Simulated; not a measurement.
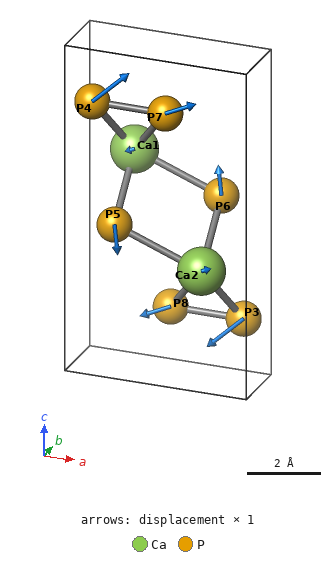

This is a relaxation of crystalline CaP₃ (built on the TiS3-11 type type). The starting structure is drawn; blue arrows show the displacements (the part carried along by the change of the cell is left out), at their true length.

The picture is a ball-and-stick view of the cell of the calculation, seen slightly off an axis.

The calculation used DFT, PBEsol, plane waves, PAW.

Input
```yaml
crystal:
  lattice:
    - [5.13127994, 0.0, 0.0]
    - [0.0, 3.48312353, 0.0]
    - [-1.08810634, 0.0, 9.08319043]
  atoms:
    - { symbol: Ca, position: [0.28130969, 0.75, 0.64942458] }
    - { symbol: Ca, position: [0.71869031, 0.25, 0.35057542] }
    - { symbol: P, position: [0.88299228, 0.75, 0.18099896] }
    - { symbol: P, position: [0.11700772, 0.25, 0.81900104] }
    - { symbol: P, position: [0.23946641, 0.25, 0.45121338] }
    - { symbol: P, position: [0.76053359, 0.75, 0.54878662] }
    - { symbol: P, position: [0.51919846, 0.25, 0.81751569] }
    - { symbol: P, position: [0.48080154, 0.75, 0.18248431] }
kpoints:
  mp_grid: { grid: [4, 6, 2] }
hamiltonian:
  xc: pbesol
scf:
  occupations: { method: fermi_dirac, width: 0.03 }
relax:
  f_tol: 0.01
  cell: {}
  max_steps: 120
```

Command:
```bash
dft run input.yaml --threads 4 --pin off --max-ram 4608MiB --backend cpu --events-out ev --progress --plain --runs-dir out
```

Question: What did the optimiser do to the structure, and how much energy did it gain?

Answer: The largest moves relative to the cell, 1.34 Å, are those of P3 and P4. P4 goes along [3 0 2]. By element the largest moves are P 1.34 Å, Ca 0.30 Å. The volume changes by −3.8 %, with a 5.131 → 5.745 Å (+12.0 %), b 3.483 → 3.364 Å (−3.4 %), c 9.148 → 8.135 Å (−11.1 %), β 96.8° → 83.4°. Among the contacts that change: P3–P7 4.012 → 2.504 Å, Ca1–P7 2.538 → 3.626 Å, P5–P8 3.367 → 2.334 Å, Ca1–P5 2.505 → 2.919 Å. Bond angles that change, for instance: P4–Ca1–P6 125.7° → 76.9°, P6–Ca1–P6 140.8° → 174.3°, Ca2–P5–Ca2 140.8° → 174.3°. The space group stays P2_1/m (No. 11). After 27 accepted moves (31 points after the start) the energy has fallen by 8.598 eV per cell of the calculation. Largest force component: 2.6 eV/Å at the start, 0.01 eV/Å at the end. Pressure: 14.17 GPa at the start and 0.00 GPa at the end. The line search rejected the trial steps at points 18, 29 of the run, counted from 0. At 2 points the geometry stayed and the basis and grid were re-selected for the new cell (energy shift of 22.8 meV per cell of the calculation at most each time). The run took 65 s on 4 threads of Arm Neoverse V1, with other jobs on the host, peak memory 0.52 GiB.

Limits of the set-up: without a dispersion correction the spacing of layers or molecules that only dispersion holds together is unreliable.
